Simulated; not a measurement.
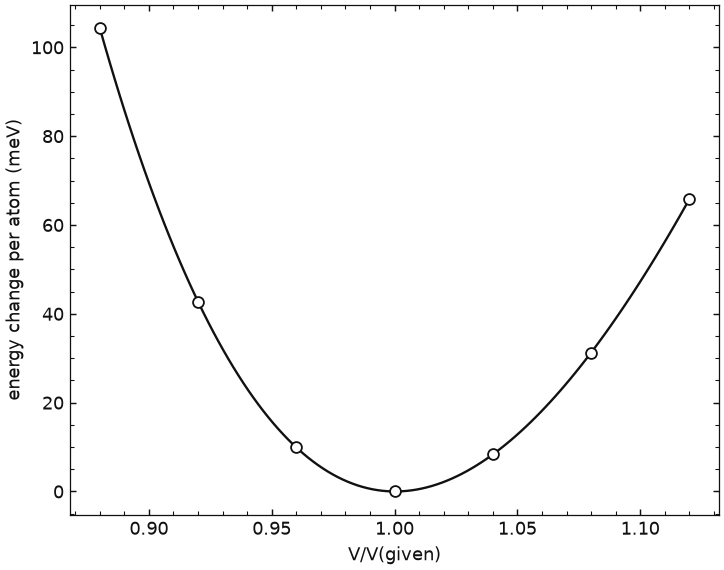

The figure shows the energy change per atom against V/V(given).

Computed with an electronic-structure code: plane-wave DFT, scalar-relativistic PAW made under PBE with cores redone for the functional, no dispersion; the given relaxed cell is scaled uniformly, energy at zero smearing counts from the unscaled cell, pressure at the given Fermi-Dirac smearing is positive in compression. Level: LDA, no spin polarisation.

Question: For which of these solids was it computed?
A. Bi, R-3m (No. 166), 33.5 Å³/atom
B. Sc, Im-3m (No. 229), 22.8 Å³/atom
C. Ca, P6_3/mmc (No. 194), 38.2 Å³/atom

Answer: A, Bi: energy change per atom from 0 meV to 104 meV, V0 33.52 Å³/atom, B0 54.3 GPa. The others give: Sc, energy change per atom from 0.00 meV to 66.77 meV, V0 22.68 Å³/atom, B0 59.2 GPa; Ca, energy change per atom from 0.00 meV to 38.18 meV, V0 38.15 Å³/atom, B0 19.4 GPa.

For Bi, limits of the calculation: bonds stretch with the cell, so the curve is stiffer than the relaxed crystal.

Timing: 21 timed runs behind this took 1.9 to 9.8 s of wall time each (median 3.1 s), on 2 to 4 threads (processor not recorded). The program was a development build.
